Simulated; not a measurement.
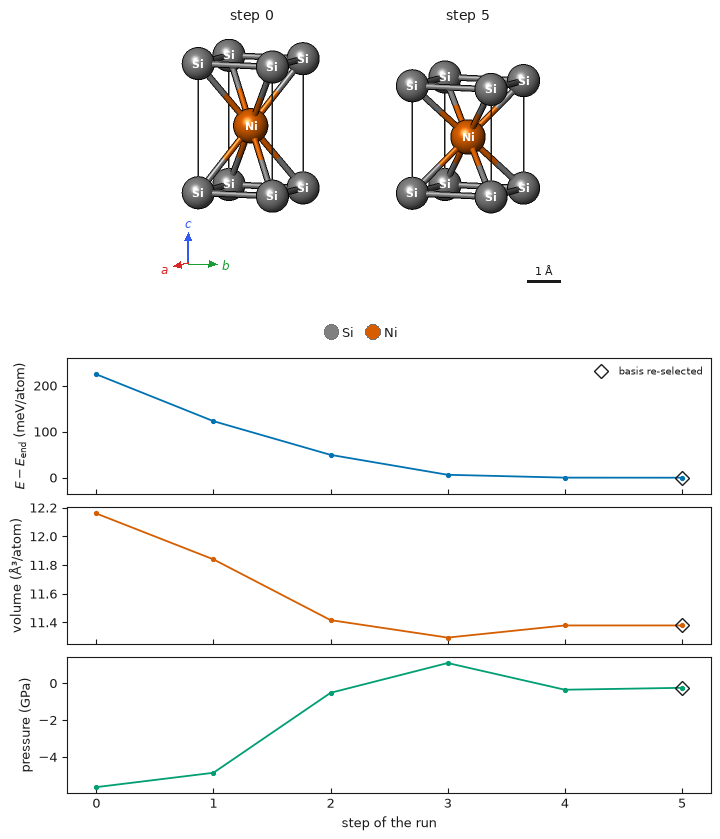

First and last geometry of a relaxation of solid SiNi (a generated structure, set up in P4/mmm) (coarse preliminary run), with the history of the run. The picture is a ball-and-stick view of the cell of the calculation, seen slightly off an axis.

The calculation used an electronic-structure code, DFT PBE, scalar-relativistic, plane waves, PAW. Set-up: plane-wave cutoff 420 eV; k-point mesh 8 × 8 × 4; occupations gaussian; smearing width 0.1 eV; collinear spin; cell and atoms relaxed; force threshold 0.04 eV/Å; at most 70 steps.

> What do the curves and the structures tell?

It converged. Over 4 accepted moves (5 points after the start) the energy falls by 225 meV per atom. All forces vanish by symmetry, so only the cell relaxes. The pressure goes from −5.63 to −0.25 GPa. At 1 point the geometry stayed and the basis and grid were re-selected for the new cell (energy shift of 0.2 meV per atom at most each time). The atoms keep their places relative to the cell (all moves are under 0.005 Å). The drawn cell changes as follows: a = b 2.467 → 2.616 Å (+6.1 %), c 3.996 → 3.325 Å (−16.8 %); the volume changes by −6.4 %. Among the contacts that change: Ni–Si 2.652 → 2.487 Å, Si–Si 2.467 → 2.616 Å, Ni–Ni 2.467 → 2.616 Å. The space group stays P4/mmm (No. 123). The program noted that the starting moments weren't kept. Cost: 36 s on 1 thread of Intel(R) Xeon(R) Platinum 8175M CPU @ 2.50GHz (Skylake/Cascade Lake) (shared host), peak memory 0.35 GiB.

```json
{"step": "0", "E − E(0), meV/atom": "0.00", "pressure, GPa": "-5.63", "volume, Å³/atom": "12.160", "note": ""}
{"step": "1", "E − E(0), meV/atom": "-101.88", "pressure, GPa": "-4.85", "volume, Å³/atom": "11.840", "note": ""}
{"step": "2", "E − E(0), meV/atom": "-175.15", "pressure, GPa": "-0.52", "volume, Å³/atom": "11.416", "note": ""}
{"step": "3", "E − E(0), meV/atom": "-218.45", "pressure, GPa": "1.10", "volume, Å³/atom": "11.295", "note": ""}
{"step": "4", "E − E(0), meV/atom": "-224.63", "pressure, GPa": "-0.35", "volume, Å³/atom": "11.379", "note": ""}
{"step": "5", "E − E(0), meV/atom": "-224.78", "pressure, GPa": "-0.25", "volume, Å³/atom": "11.379", "note": "same geometry, new basis"}
```

Limits of the set-up: the k-point mesh may be coarse for a cell with partly filled bands.
